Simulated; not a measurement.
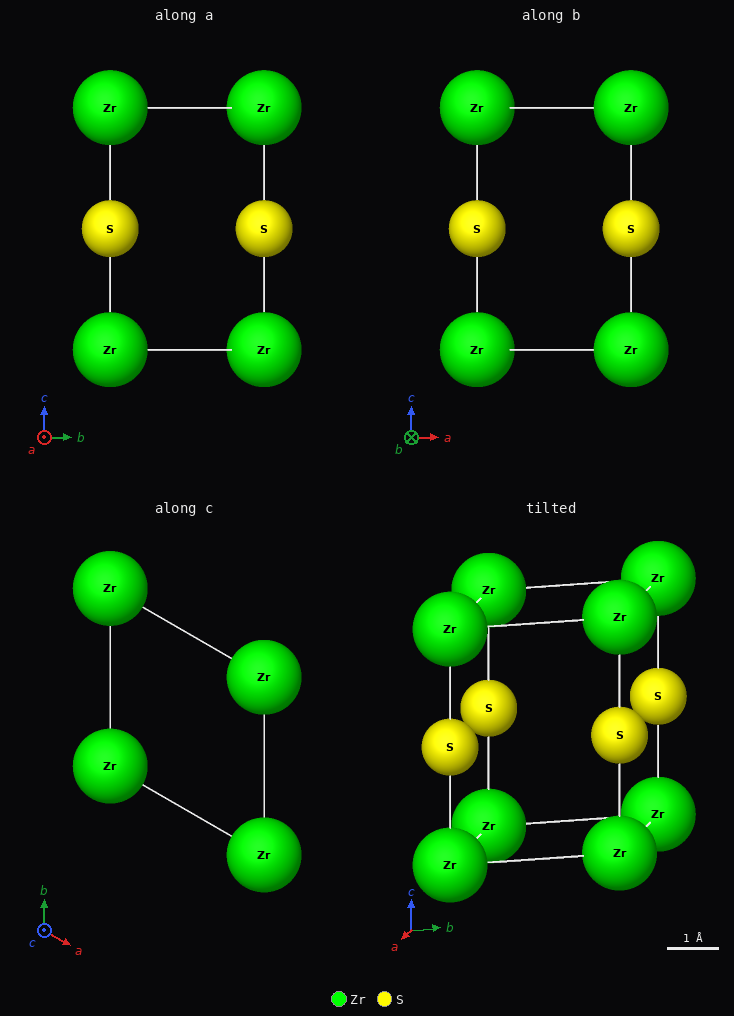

View along the a axis, along the b axis, along the c axis and slightly off an axis, drawn as a spheres-only model. The frame is the conventional unit cell; atoms at its boundary are shown with their periodic copies.

Lattice parameters: a = 3.525 Å, b = 3.525 Å, c = 4.802 Å, α = 90.00°, β = 90.00°, γ = 120.00°. Put a along x and b in the xy plane.

Q: Write the structure as a POSCAR file.

A:
```
Zr S
1.0
     3.525    0.000    0.000
    -1.763    3.053    0.000
     0.000    0.000    4.802
Zr S
1 1
Direct
  0.0000 0.0000 0.0000
  0.0000 0.0000 0.5000
```

Source of the structure: a random cell made by a generator, so it need not be a real form of the compound. This is the structure after a relaxation with the program, DFT PBE, scalar-relativistic, plane waves, PAW.

Cost: the PBE cell relaxation behind this (2 atoms in its input) needed 52 s of wall time on one thread of Arm Neoverse V2, with a peak memory of 0.46 GiB. The host was shared, and the program was a development build.
